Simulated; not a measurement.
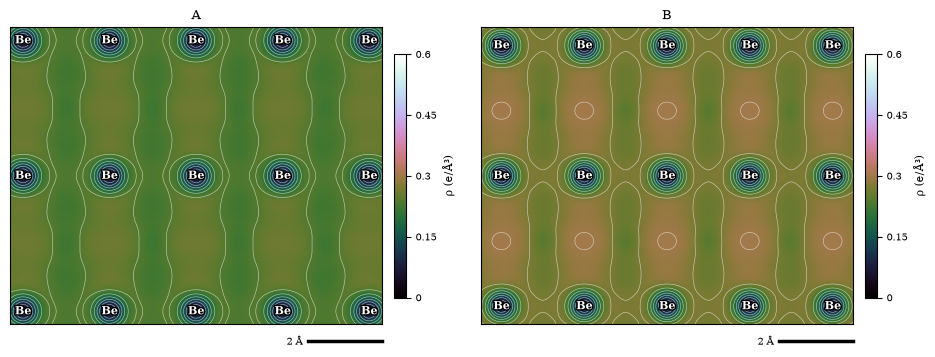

Be. The valence electron density of two cells that differ in size, on the (100) plane of each (indices in the axes of the calculation cell), at one length scale and on one colour scale; one has 7.7 and the other 8.7 Å³ an atom.

Space group P6₃/mmc; a structure generated by program, which may or may not match a known phase.

Computed with DFT PBE, scalar-relativistic, plane waves, PAW.

In a PAW calculation such maps are meaningful between the atoms, not at the nuclei.

Question: Which panel shows the smaller cell, and what does the compression change?

Answer: Panel B is the smaller cell, by 12 % in volume. From the larger cell to the smaller, one Be–Be contact goes from 2.34 to 2.24 Å, and the density at its midpoint from 0.24 to 0.27 e/Å³; the pressure goes from −10 to 4.0 GPa.

Of two timed runs behind this (PBE fixed-volume relaxation; inputs of 2 atoms), the shorter needed 32 s of wall time and the longer 34 s, on one thread of Arm Neoverse N1. The hosts were shared with other jobs. The program was a development build.
